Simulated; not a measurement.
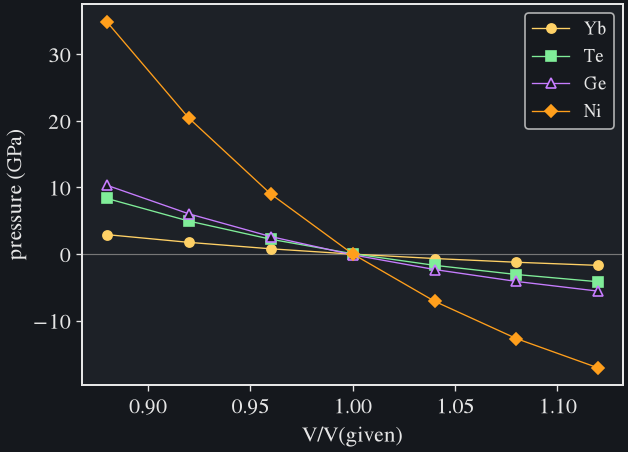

The plot gives the computed pressure against V/V(given), with one curve for each element, for Ge, Ni, Te and Yb (all in space group P6_3/mmc (No. 194)).

Computed with an electronic-structure code: plane-wave DFT, scalar-relativistic PAW made under PBE with cores redone for the functional, no dispersion; the given relaxed cell is scaled uniformly, energy at zero smearing counts from the unscaled cell, pressure at the given Fermi-Dirac smearing is positive in compression. Level: PBE, no spin polarisation.

- wave cutoff: 420 eV
- smearing width: 0.1 eV

Settings that differ: Yb: k mesh 13×13×4; Te: k mesh 10×10×5; Ge: k mesh 16×16×5; Ni: k mesh 19×19×5; V(given) differs: Yb 35.71 Å³/atom, Te 32.40 Å³/atom, Ge 19.53 Å³/atom, Ni 10.87 Å³/atom.

**Order the curves by fitted bulk modulus, smallest first.**

Yb 18, Te 48, Ge 62, Ni 201 GPa.

**For Yb: what does the pressure do across the range?**

It falls from 2.91 GPa at V/V(given) 0.88 to −1.71 GPa at 1.12, and changes sign near 1.00.

Limits of the calculation: held non-magnetic: a magnetic state may lie lower (Ni).

The computed values:

Yb:
```tsv
V/V(given)	pressure (GPa)
0.88	2.91
0.92	1.75
0.96	0.78
1.00	-0.02
1.04	-0.68
1.08	-1.24
1.12	-1.71
```

Te:
```tsv
V/V(given)	pressure (GPa)
0.88	8.35
0.92	4.95
0.96	2.22
1.00	0.04
1.04	-1.70
1.08	-3.08
1.12	-4.17
```

Ge:
```tsv
V/V(given)	pressure (GPa)
0.88	10.33
0.92	6.04
0.96	2.62
1.00	-0.12
1.04	-2.33
1.08	-4.12
1.12	-5.58
```

Ni:
```tsv
V/V(given)	pressure (GPa)
0.88	34.88
0.92	20.43
0.96	9.03
1.00	0.02
1.04	-7.09
1.08	-12.70
1.12	-17.11
```

Time and hardware: 28 timed runs behind this (PBE equation of state; inputs of 4 atoms) needed 10 to 55 s of wall time each (median 17 s), on one thread (processor not recorded). The program was a development build.
